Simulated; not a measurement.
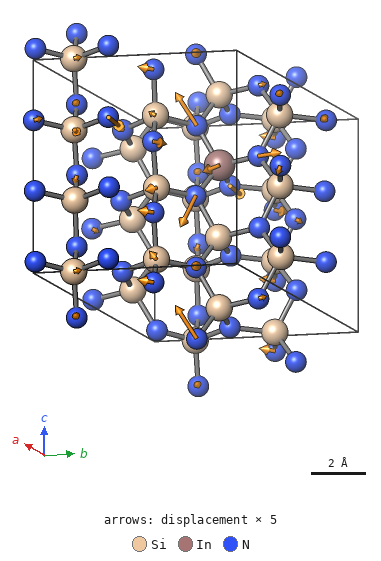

A relaxation of a defect cell of composition Si17InN24 (cell charge −1). The starting structure is drawn; orange arrows show the displacements, magnified 5 times.

A ball-and-stick model of the cell of the calculation, reduced to other axes (origin shifted), seen from a free direction. Lengths and directions refer to the drawn axes.

The atoms of the start lie slightly off their symmetric places, so part of the fall in energy undoes that.

The calculation used an electronic-structure code, DFT, PBEsol, PAW, plane waves. Set-up: plane-wave cutoff 420 eV; k-point mesh 1 × 1 × 1; mesh shifted by (0.25, 0.25, 0.25); no spin polarisation; atoms relaxed in a fixed cell; force threshold 0.03 eV/Å; at most 80 steps.

Question: What did the optimiser do to the structure, and how much energy did it gain?

Answer: The energy falls by 7.538 eV per cell of the calculation in 6 geometry steps. Largest force component: 18 eV/Å at the start, 0.025 eV/Å at the end. An N atom moves most: 0.31 Å along [1 −1 −3]. Largest moves by element: N 0.31 Å, In 0.16 Å, Si 0.12 Å. The cell stays as it was. Some distances before and after: In–N 1.663 → 2.030 Å, In–N 1.722 → 1.993 Å, In–N 1.745 → 1.992 Å, In–N 1.787 → 2.010 Å. Bond angles that change, for instance: Si–N–Si 120.7° → 136.9°, Si–N–Si 121.8° → 136.9°, Si–N–In 120.6° → 109.3°. The run took 3.8 s on 1 × NVIDIA GB200 with 8 threads of Arm Neoverse-V2, peak memory 1.6 GiB.

Limits of the set-up: the periodic images lie only 7.6 Å apart, so the values are limited by the cell's size; the cell is charged, on a uniform background, and energies carry no finite-size correction.
